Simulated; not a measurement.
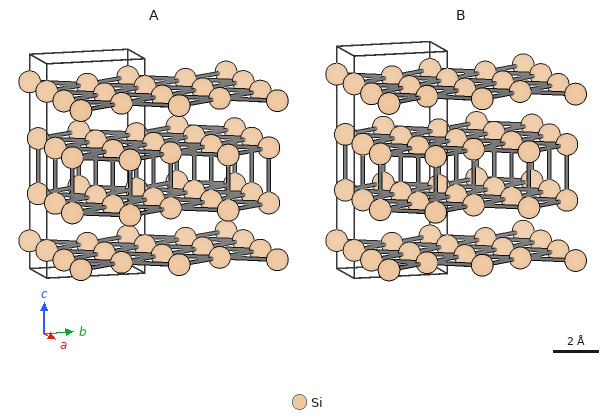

Two geometries of solid Si (built on the O_69 type), drawn at one scale. One is the start of a relaxation, the other its converged end. Style: ball-and-stick. Shown: the conventional cell (4 times the calculation's cell), repeated 3 × 2 × 1 with one cell outlined, slightly off an axis. Lengths and directions refer to the drawn axes.

Level of theory: DFT PBE, scalar-relativistic, plane waves, PAW. Settings: plane-wave cutoff 420 eV; k-point mesh 24 × 24 × 24; occupations gaussian; smearing width 0.1 eV; no spin polarisation; cell and atoms relaxed; force threshold 0.01 eV/Å; at most 80 steps.

**Which of the two is the end point?**

Structure A is the relaxed one. Case: O type (Fmmm, No. 69). Over 4 accepted moves (7 points after the start) the energy falls by 17.4 meV per atom. Largest force component: 0.047 eV/Å at the start, 0.00034 eV/Å at the end. The pressure goes from 0.37 to −0.01 GPa. The line search rejected the trial step at point 3 of the run, counted from 0. The SCF was repeated twice at an unchanged geometry on a basis and grid sized afresh for the cell, which shifted the energy by 0.1 meV per atom at most. The largest moves relative to the cell, 0.033 Å, are those of Si atoms. The volume changes by −0.5 %, with a 2.716 → 2.661 Å (−2.0 %), b 4.358 → 4.588 Å (+5.3 %), c 10.086 → 9.726 Å (−3.6 %). Among the contacts that change: Si–Si 2.568 → 2.652 Å, Si–Si 2.533 → 2.508 Å. Among the angles between lasting bonds that change: Si–Si–Si 63.9° → 60.2°, Si–Si–Si 116.1° → 119.8°. The space group stays Fmmm (No. 69). The run took about 2.2 core-minutes on a shared host.
